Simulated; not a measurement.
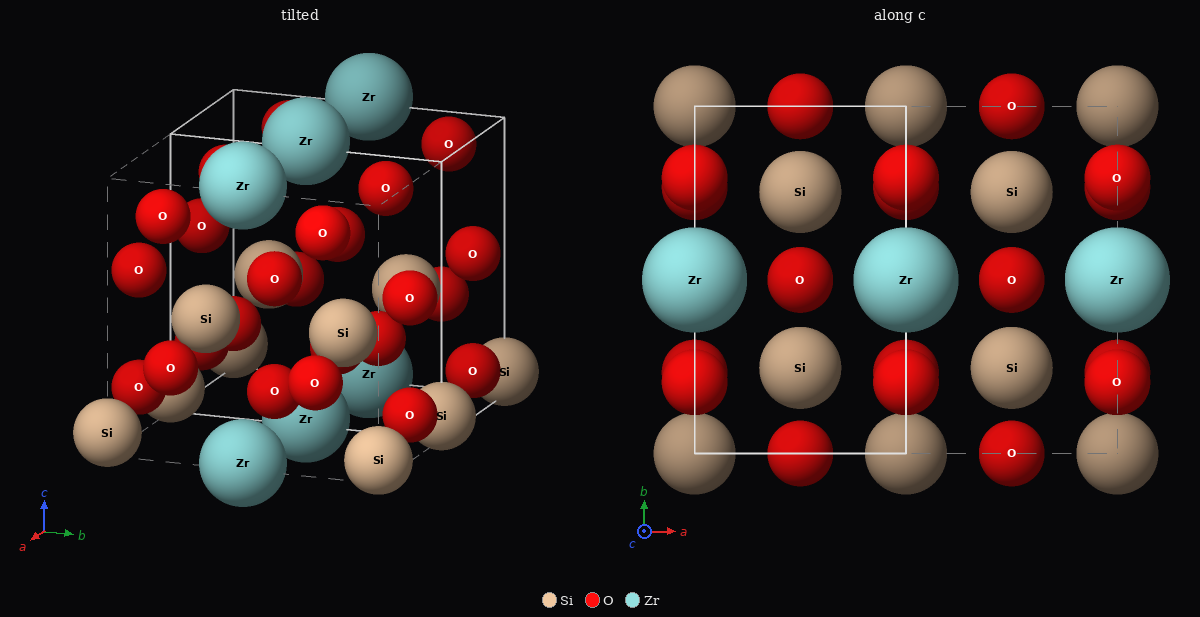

Spheres-only representation of a periodic structure, projected slightly off an axis and along the c axis. The solid box is one simulation cell, and 2×1×1 cells are shown.

The input file of the run:
```yaml
crystal:
  lattice:
    - [3.5172992925, 0.0, 0.0]
    - [0.0, 5.7757234847, 0.0]
    - [0.0, 0.0, 5.7351665059]
  atoms:
    - { symbol: Si, position: [0.0, 0.0, 0.0838693374] }
    - { symbol: Si, position: [0.5, 0.2466713576, 0.4386113763] }
    - { symbol: O, position: [0.5, 0.0, 0.5894624464] }
    - { symbol: O, position: [0.5, 0.0, 0.1674929704] }
    - { symbol: O, position: [0.0, 0.2330128918, 0.340018578] }
    - { symbol: O, position: [0.0, 0.2052215392, 0.8835549889] }
    - { symbol: Zr, position: [0.0, 0.5, 0.0242409085] }
    - { symbol: Si, position: [0.5, 0.7533286424, 0.4386113763] }
    - { symbol: O, position: [0.5, 0.5, 0.6083598704] }
    - { symbol: O, position: [0.5, 0.5, 0.2022045806] }
    - { symbol: O, position: [0.0, 0.7669871082, 0.340018578] }
    - { symbol: O, position: [0.0, 0.7947784608, 0.8835549889] }
kpoints:
  mp_grid: { grid: [6, 4, 4] }
hamiltonian:
  xc: pbesol
scf:
  occupations: { method: fixed }
phonons:
  method: dfpt
  dielectric: true
  qpoints: [[0, 0, 0]]
  rigid_motions: translations
```

Electronic-structure method: DFT, PBEsol, plane waves, PAW. Parameters: 420 eV cutoff, the zone sampled with 6×4×4 points, no spin polarisation.

Q: How large a gap does the method give, if there is one?

A: An insulator at this level, with a gap of 3.65 eV, indirect, though the smallest direct gap is only 3 meV larger.

Q: How strongly do the electrons screen (ε∞)?

A: ε∞ averages 3.9.

Provenance: a structure type filled with these elements by a generator (whether the compound takes this form wasn't checked). Earlier steps of the study may have refined or changed the cell and positions. The program was used for an electronic-structure calculation on it.

Cost: the PBEsol phonon run behind this took 58 s of wall time on one NVIDIA H100 GPU, with 2 threads of AMD EPYC 7R13 (Zen 3). The host was shared, so the time is rough. The program was a development build.
